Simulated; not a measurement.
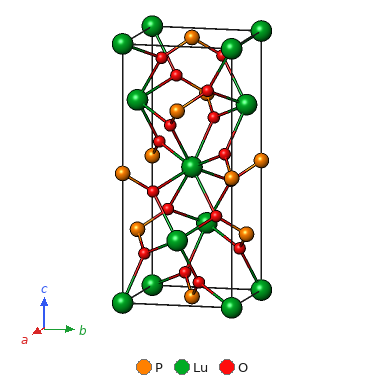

System: LuPO₄, space group I4_1/a (No. 88) (cell built by us, not taken from a database). The picture shows the conventional cell.

Starting cell:
```cif
data_structure
_symmetry_space_group_name_H-M 'P 1'
_symmetry_Int_Tables_number 1
_cell_length_a 6.5328
_cell_length_b 6.5328
_cell_length_c 6.5328
_cell_angle_alpha 136.857
_cell_angle_beta 136.857
_cell_angle_gamma 62.658
_cell_volume 128.77
loop_
_atom_site_label
_atom_site_type_symbol
_atom_site_fract_x
_atom_site_fract_y
_atom_site_fract_z
_atom_site_occupancy
P1 P 0.25000 0.75000 0.50000 1
P2 P 0.50000 0.50000 0.00000 1
Lu1 Lu 0.75000 0.25000 0.50000 1
Lu2 Lu 0.00000 0.00000 0.00000 1
O1 O 0.08009 0.95395 0.38612 1
O2 O 0.56783 0.69396 0.61388 1
O3 O 0.70395 0.81783 0.37387 1
O4 O 0.44396 0.33009 0.62613 1
O5 O 0.66991 0.29605 0.11388 1
O6 O 0.18217 0.55604 0.88612 1
O7 O 0.04605 0.43217 0.12613 1
O8 O 0.30604 0.91991 0.87387 1
```

Input of one of the runs behind the figure:
```
crystal:
  lattice:
    - [-2.417772665, 2.417772665, 5.6172695268]
    - [2.417772665, -2.417772665, 5.6172695268]
    - [2.417772665, 2.417772665, -5.6172695268]
  atoms:
    - { symbol: P, position: [0.25, 0.75, 0.5] }
    - { symbol: P, position: [0.5, 0.5, 0.0] }
    - { symbol: Lu, position: [0.75, 0.25, 0.5] }
    - { symbol: Lu, position: [0.0, 0.0, 0.0] }
    - { symbol: O, position: [0.0800850514, 0.9539533881, 0.3861244281] }
    - { symbol: O, position: [0.56782896, 0.6939606233, 0.6138755719] }
    - { symbol: O, position: [0.7039533881, 0.81782896, 0.3738683367] }
    - { symbol: O, position: [0.4439606233, 0.3300850514, 0.6261316633] }
    - { symbol: O, position: [0.6699149486, 0.2960466119, 0.1138755719] }
    - { symbol: O, position: [0.18217104, 0.5560393767, 0.8861244281] }
    - { symbol: O, position: [0.0460466119, 0.43217104, 0.1261316633] }
    - { symbol: O, position: [0.3060393767, 0.9199149486, 0.8738683367] }
basis:
  ecutwfc: 420
  ecutrho_ratio: 4
kpoints:
  mp_grid: { grid: [8, 8, 8] }
hamiltonian:
  xc: pbe
scf:
  occupations: { method: gaussian, width: 0.05 }
output:
  forces: true
  stress: true
  eigenvalues: true
relax:
  f_tol: 0.01
  max_steps: 40
  cell: { stress_tol: 0.1, fix: [volume] }
```

Command:
```bash
dft run input.yaml --threads 4 --pin off --max-ram 8192MiB --backend cpu --events-out ev --progress --plain --runs-dir out
```

Computed with an electronic-structure code: plane-wave density functional theory, PAW datasets, Gaussian smearing 0.05 eV: equation of state, the given cell scaled in volume with shape and atoms relaxed at each volume (as far as symmetry leaves them free); third-order Birch-Murnaghan fit. Level: PBE, no spin polarisation.

| setting | value |
| --- | --- |
| PAW set | soft_2 |
| wave cutoff | 420 eV |
| k mesh | 8×8×8 |

V(given) is 10.73 Å³/atom.

Describe the result: the energy above the given cell, pressure and gap on the k mesh against V/V(given). The V/V(given) takes the values 0.945, 0.960, 0.980, 1.000, 1.020, 1.040, 1.070, 1.100.

A third-order Birch–Murnaghan fit gives V0 = 10.73 Å³/atom, B0 = 155 GPa and B′ = 6.3. The energy above the given cell is 17.89 meV/atom at V/V(given) 0.945 and 41.33 meV/atom at 1.100; the lowest computed point is at V/V(given) 1.000 (0.00 meV/atom), and no other minimum shows. The pressure falls from 10.3 GPa at V/V(given) 0.945 to −10.8 GPa at 1.100, and changes sign near 1.000. The gap on the k mesh stays open and runs from 6.062 eV at V/V(given) 0.945 to 5.039 eV at 1.100.

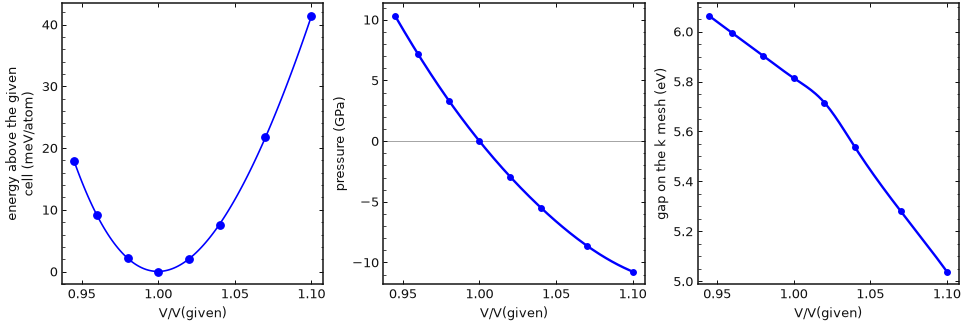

Wall-clock times with 12 atoms in the input, where recorded: PBE single point, 67 s; PBE fixed-volume relaxation (7 runs), 48 s to 2 min each. They ran on 4 threads of Intel Xeon Platinum 8259CL (Skylake/Cascade Lake). This isn't a like-for-like benchmark. The hosts were shared, and the program was a development build.
